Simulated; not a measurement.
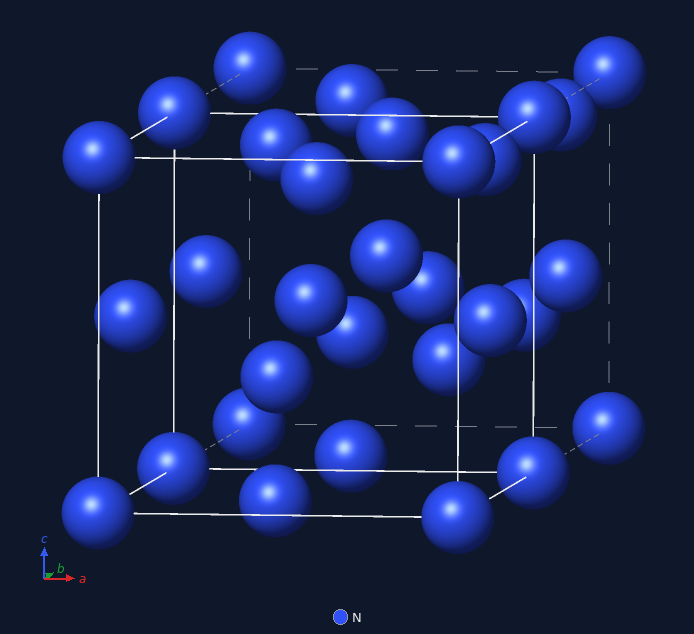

This spheres-only model is shown slightly off an axis. Solid lines give the unit cell, repeated here 1×2×1 times.

N, a = 5.66 Å, b = 5.58 Å, c = 5.52 Å, α = 89.23°, β = 89.25°, γ = 89.39°.

Setup: DFT, PAW plane waves, BLYP; a basis cut at 420 eV, k-grid 3×3×3, Fermi-Dirac smearing of 0.1 eV, no spin polarisation.

**Predict the gap.**

An insulator at this level, with a gap of 7.78 eV on the k-mesh (the true edges may lie between mesh points, so the gap can be somewhat smaller).

**Would the cell expand or shrink if it could?**

The computed pressure is 29.3 GPa (compressed: it would expand). The stress isn't hydrostatic: its largest component is 38.7 GPa in size.

The picture shows a known structure type with the cell strained and the atoms shaken on purpose; the geometry isn't optimised. It went into a calculation with the program.

At this level of theory the cell isn't at rest (compressed, at 29 GPa and force components up to 28.1 eV/Å), so its distances can differ from those at equilibrium, the more so the softer the solid.

Run time: the run behind this (8 atoms in its input) took 8.5 s of wall time on 2 threads (processor not recorded). The command was `dft run input.yaml --threads 2 --pin off --max-ram 2560MiB --backend cpu --events-out ev --progress --plain --runs-dir out`. The program was a development build.
